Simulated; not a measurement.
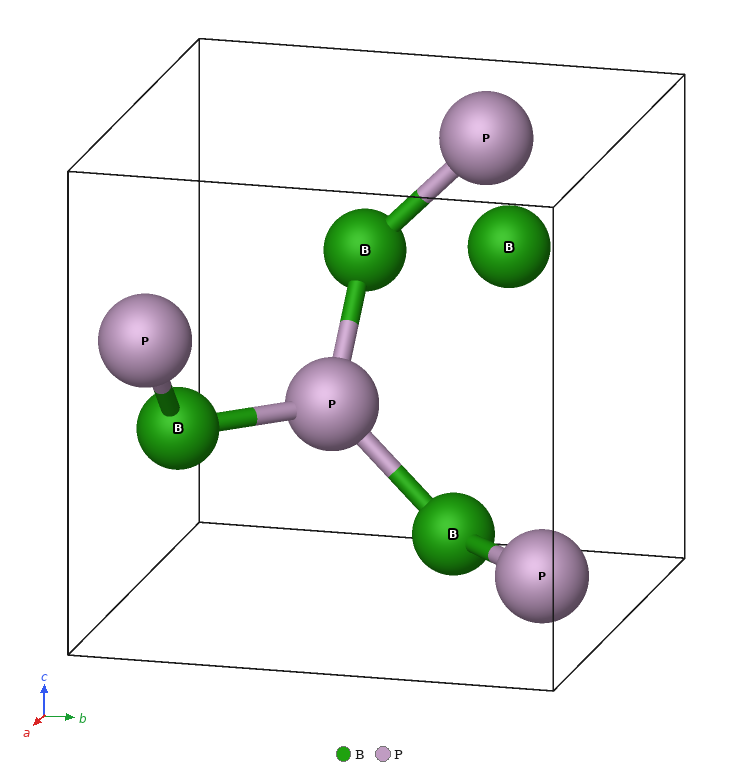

View slightly off an axis, drawn as a ball-and-stick model. The lines enclose the conventional unit cell; boundary atoms appear with their images. Cell: a = 5.32 Å, b = 5.32 Å, c = 5.32 Å, α = 90.00°, β = 90.00°, γ = 90.00°.

The cell started as a structure type filled with these elements by a generator (whether the compound takes this form wasn't checked). Earlier steps of the study may have refined or changed the cell and positions. It was run through an electronic-structure code as a DFT input.

Q: Caption:

A: The structure is one of BP. Symmetry: P4_132 (No. 213), primitive cubic lattice. In the cell are 4 B, 4 P, which makes 4 formula units. B is linked to three P in a trigonal planar arrangement at about 1.9 Å. Each P has three B in a trigonal planar arrangement at about 1.9 Å. The bonds build a three-dimensional framework.

Computed with an electronic-structure code, DFT PBE, scalar-relativistic, plane waves, PAW. Settings: a 420 eV plane-wave basis, k-grid 8×8×8, Gaussian smearing of 0.1 eV, no spin polarisation.

Q: What is the band gap, if any?

A: No gap: in this calculation bands cross the Fermi level.

Q: State the Bader charges by element.

A: B +0.58 e; P -0.58 e.

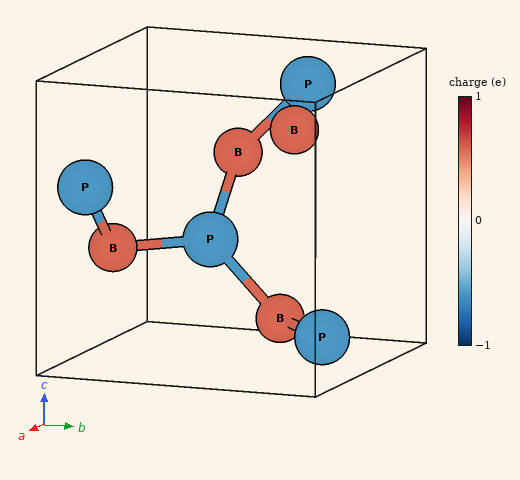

The atoms coloured by those charges. The run's cell of 8 atoms is drawn.

Q: Do the forces and the stress vanish for this geometry?

A: Yes. All forces vanish to within 0.01 eV/Å. The pressure is 0.0 GPa, close to zero.

Cost: the PBE single point behind this (8 atoms in its input) took 3.5 min on one thread of Arm Neoverse V1, with a peak memory of 0.51 GiB. The command was `dft run input.yaml --threads 1 --pin off --max-ram 2048MiB --backend cpu --events-out ev --progress --plain --runs-dir out`. The host was shared, so the time is rough. The program was a development build.
